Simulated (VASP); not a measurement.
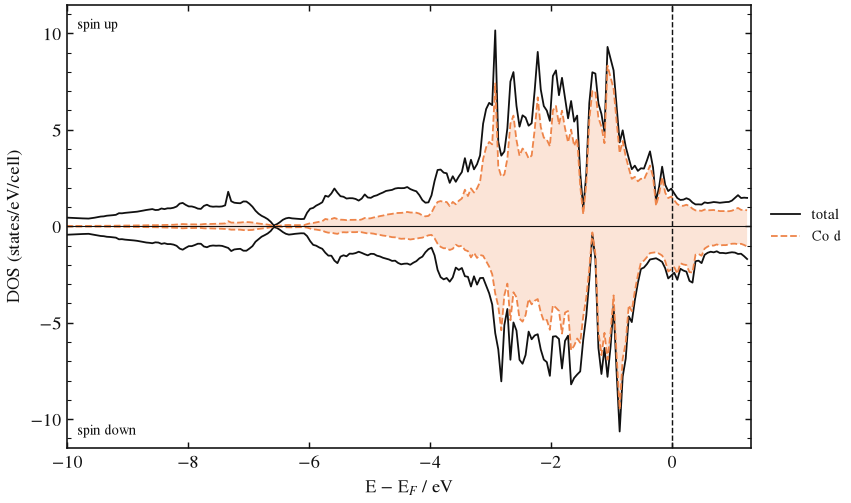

Density of states. Energies are counted from the Fermi level. The partial curves are projected inside the PAW spheres; the rest of the total lies in parts that aren't drawn and between the spheres. Spin-down states are drawn negative.

System: CoSi, space group Pnma, 8 atoms in the cell.

```
Co Si
1.0
     5.32409    0.00000    0.00000
     0.00000    2.91312    0.00000
     0.00000    0.00000    6.00787
Co Si
4 4
Direct
  0.99616 0.75000 0.80177
  0.50384 0.25000 0.30177
  0.00384 0.25000 0.19823
  0.49616 0.75000 0.69823
  0.31151 0.75000 0.05871
  0.18849 0.25000 0.55871
  0.68849 0.25000 0.94129
  0.81151 0.75000 0.44129
```

Computed with VASP: PBE, VASP PAW PBE potentials, release 64 (Co, Si), collinear spin, ferromagnetic start, no spin-orbit coupling, 6×10×6 k mesh in the self-consistent step, 520 eV cutoff, Gaussian smearing of 0.1 eV.

### What is the density of states at the Fermi level?

It is a metal. The density of states at the Fermi level is about 4.1 per eV and cell (mean within 0.25 eV), or 0.52 per atom.

### What carries the states at the Fermi level?

By projected weight, the states within 0.3 eV of the Fermi level are Co d almost alone (inside the spheres).

### What do the unequal spin channels mean for the moment?

The two spin channels differ: the cell has a net moment of 0.8 μB, with spin up in the majority.

### How spin-polarised are the states at the Fermi level?

At the Fermi level spin up gives about 1.8 and spin down about 2.3 states per eV, a polarisation (up − down)/(up + down) of about −0.1.

The density of states was taken on a 9×15×9 mesh with the tetrahedron method. The run ends ferromagnetic, with 0.81 μB a cell. The magnetic state is the one that this start led to; another may lie lower. The cell was built by a generator and needn't be a form met in nature.

Run time: the VASP run behind this (8 atoms in its input) took 2.7 min of wall time on 8 MPI ranks of Intel Xeon 6975P-C (Granite Rapids). Launch command: `mpirun -np 8 vasp_std > vasp.out`. The host was shared with other jobs.
